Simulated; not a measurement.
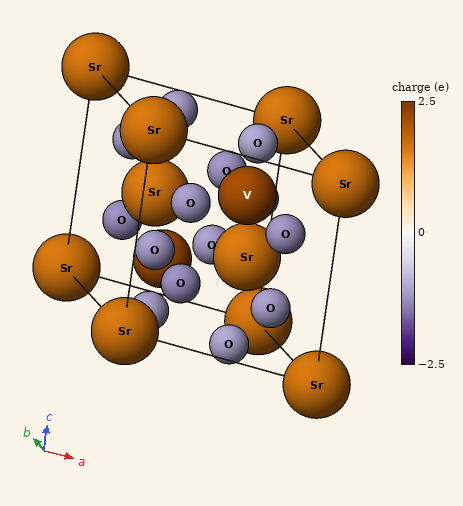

Drawn in the spheres-only manner and seen slightly off an axis. The lines enclose the cell (the run's own, in a reduced setting); boundary atoms appear with their images. The atoms of this Sr₃V₂O₈ cell are coloured by their Bader charge.

Computational set-up: unnamed code, DFT, PAW plane waves, PBE, E_cut = 420 eV, k-points about 0.34 Å⁻¹ apart, Fermi-Dirac smearing of 0.1 eV, no spin polarisation. The pressure of the cell is 25 GPa.

> Give the charges by element.

Most positive: V; most negative: O. Charges: about Sr +1.6 e; V +2.1 e; O -1.2 to -1.0 e.

The structure is a known structure type with the cell strained and the atoms shaken on purpose; no relaxation was done. The program was used for an electronic-structure calculation on it.

At this level of theory the cell isn't at rest (compressed, at 25 GPa and force components up to 11.9 eV/Å), so its distances can differ from those at equilibrium, the more so the softer the solid.

Run time: the run behind this (13 atoms in its input) took 2.9 min (wall time) on one thread (processor not recorded). The program was a development build.
